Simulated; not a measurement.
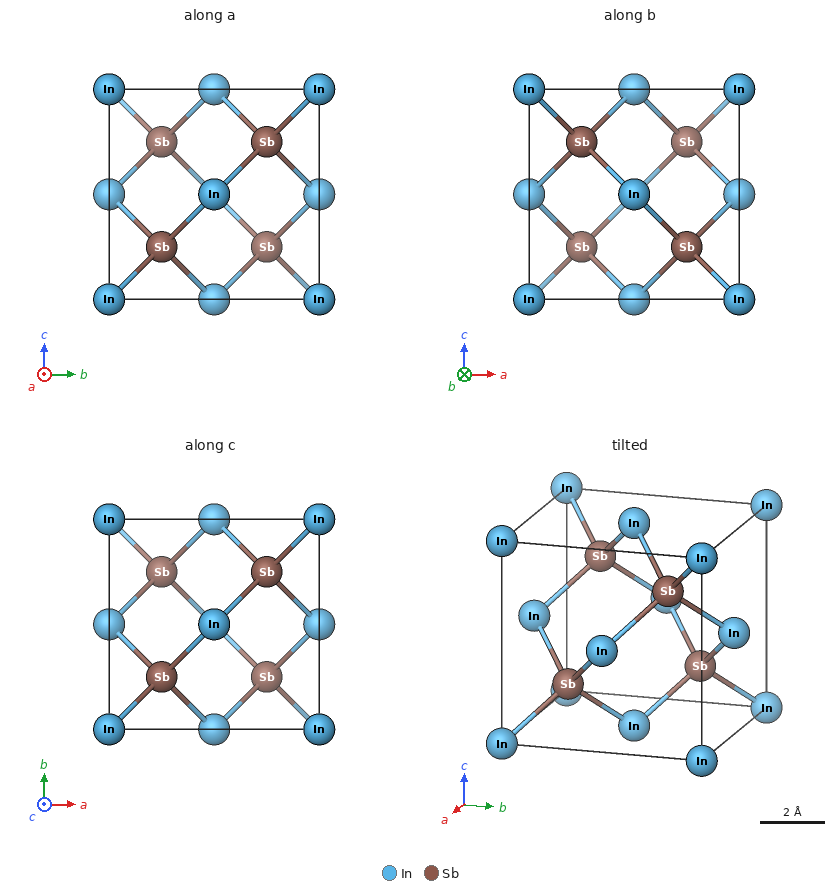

Drawn in the ball-and-stick manner and seen along the a axis, along the b axis, along the c axis and slightly off an axis. Thin lines show the conventional unit cell, with boundary atoms drawn in all their periodic places.

Lattice parameters: a = 6.5678 Å, b = 6.5678 Å, c = 6.5678 Å, α = 90.000°, β = 90.000°, γ = 90.000°.

Express the structure as a CIF in P1 with every atom of the cell.

```cif
data_structure
_symmetry_space_group_name_H-M 'P 1'
_symmetry_Int_Tables_number 1
_cell_length_a 6.5678
_cell_length_b 6.5678
_cell_length_c 6.5678
_cell_angle_alpha 90.000
_cell_angle_beta 90.000
_cell_angle_gamma 90.000
_cell_volume 283.31
loop_
_atom_site_label
_atom_site_type_symbol
_atom_site_fract_x
_atom_site_fract_y
_atom_site_fract_z
_atom_site_occupancy
In1 In 0.0000 0.0000 0.0000 1
Sb1 Sb 0.2500 0.2500 0.7500 1
In2 In 0.0000 0.5000 0.5000 1
Sb2 Sb 0.2500 0.7500 0.2500 1
In3 In 0.5000 0.0000 0.5000 1
Sb3 Sb 0.7500 0.2500 0.2500 1
In4 In 0.5000 0.5000 0.0000 1
Sb4 Sb 0.7500 0.7500 0.7500 1
```

Starting structure: a structure type filled with these elements by a generator (whether the compound takes this form wasn't checked). Earlier steps of the study may have refined or changed the cell and positions. It was run through an electronic-structure code as a DFT input.

Timing: the HSE06 single point behind this (2 atoms in its input) needed 44 s on 4 threads of Arm Neoverse V2, with a peak memory of 4.7 GiB. The command was `dft run input.yaml --threads 4 --pin off --max-ram 12288MiB --backend cpu --events-out ev --progress --plain --runs-dir out`. The host was shared, and the program was a development build.
